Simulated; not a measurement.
CuNi5

```xyz
6
Lattice="2.4948 0.0000 0.0000 -1.2474 2.1605 0.0000 0.0000 0.0000 12.3375" Properties=species:S:1:pos:R:3 pbc="T T T"
Cu    1.2474    0.7202    0.0000
Ni    0.0000    1.4404   10.2343
Ni    0.0000    1.4404    2.1032
Ni    0.0000    1.4404    6.1687
Ni    1.2474    0.7202    4.1323
Ni    1.2474    0.7202    8.2052
```

Space group P-6m2; a structure generated by program, which may or may not match a known phase; spin-polarised.

All numbers below come from DFT PBE, scalar-relativistic, plane waves, PAW.

In a PAW calculation such maps are meaningful between the atoms, not at the nuclei.

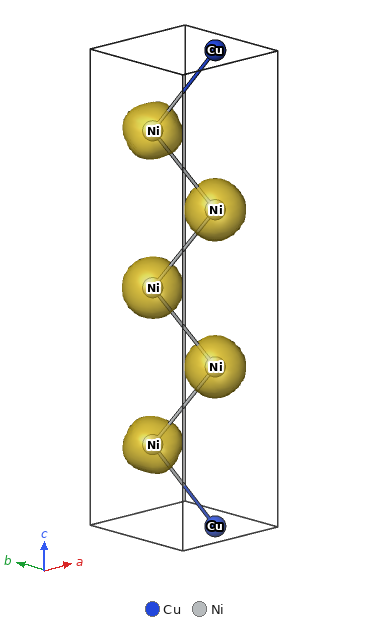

Figure 1. Isosurfaces of the spin density at +0.08 (yellow) and −0.08 e/Å³ (cyan), seen at an oblique angle. Sticks mark near contacts.

> Where is the spin, and how is it ordered?

The largest spin moments sit on Ni: +0.7 μB (×3) and +0.5 μB (×2) in one cell of 6 atoms: parallel moments (a ferromagnetic arrangement) in this solution. The cell of the calculation (6 atoms) carries 2.9 μB of net spin moment. Only one sign reaches the isovalue.

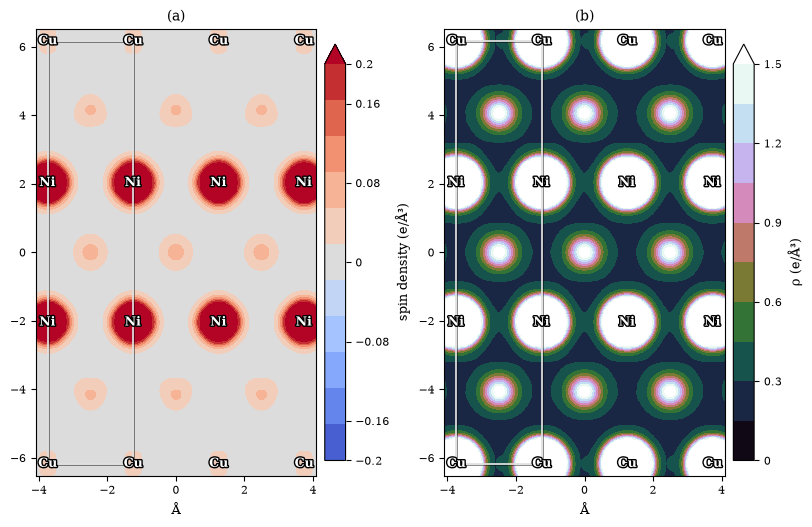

Figure 2. (a) spin density (up minus down); (b) valence charge density (pseudo) on the (100) plane of the conventional cell.

> Describe what can be read from this map.

- The plane passes through Cu and Ni nuclei.
- Atoms just off the plane (Ni, 0.7 Å away) can leave unmarked features too.
- Ni–Ni (2.49 Å): the density is about 0.33 e/Å³ at the midpoint.
- Cu–Cu (2.49 Å): the density is about 0.32 e/Å³ at the midpoint.
- Between the atoms the lowest density in this plane is 0.22 e/Å³.

> Does the calculation make it a metal, or give it a gap?

It is metallic or semimetallic at this level of theory: no gap opens.

Timing: the PBE cell relaxation behind this (6 atoms in its input) took 2.4 min of wall time on 4 threads of Intel Xeon 6975P-C (Granite Rapids), with a peak memory of 1.1 GiB. Launch command: `dft run input.yaml --threads 4 --pin off --max-ram 8192MiB --backend cpu --events-out ev --progress --plain --runs-dir out`. The host was shared with other jobs. The program was a development build.
